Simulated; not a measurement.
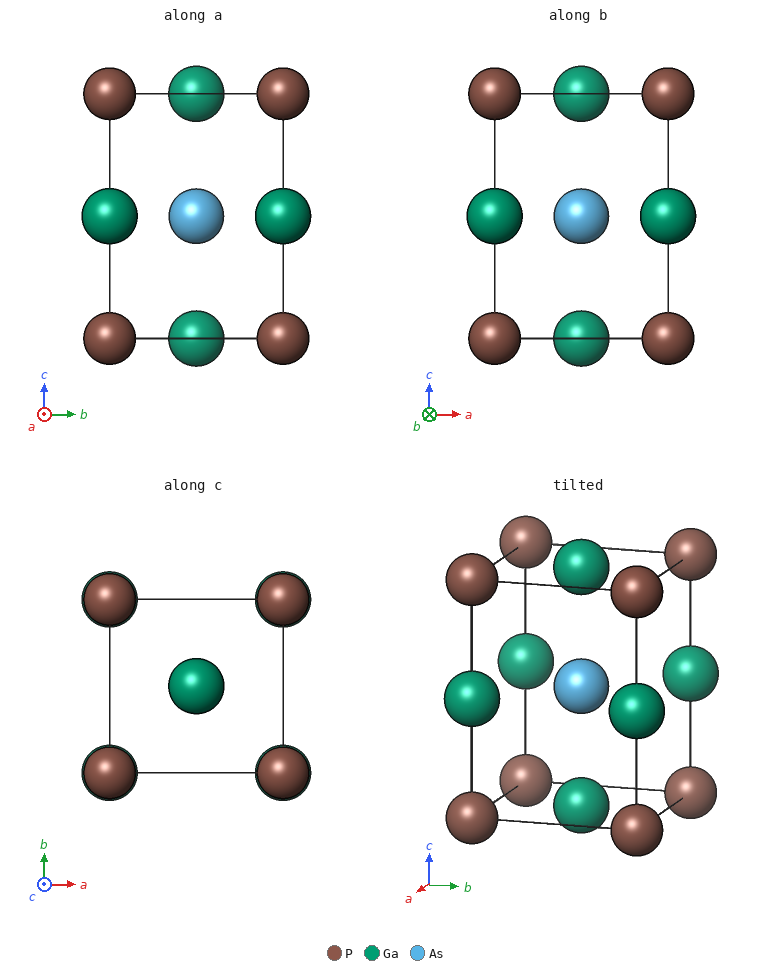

An orthographic spheres-only view of the structure, along the a axis, along the b axis, along the c axis and slightly off an axis. Lines trace the edges of the conventional unit cell.

Lattice parameters: a = 3.734 Å, b = 3.734 Å, c = 5.270 Å, α = 90.00°, β = 90.00°, γ = 90.00°. Put a along x and b in the xy plane.

Q: Turn the picture into a POSCAR file.

A:
```
P Ga As
1.0
     3.734    0.000    0.000
     0.000    3.734    0.000
     0.000    0.000    5.270
P Ga As
1 2 1
Direct
  0.0000 0.0000 0.0000
  0.0000 0.0000 0.5000
  0.5000 0.5000 0.0000
  0.5000 0.5000 0.5000
```

It goes back to a structure type filled with these elements by a generator (whether the compound takes this form wasn't checked). The final geometry of a relaxation with DFT, PBE, plane waves, PAW is shown.

Time and hardware: the PBE relaxation behind this (4 atoms in its input) took 13 s on 2 threads (processor not recorded). The program was a development build.
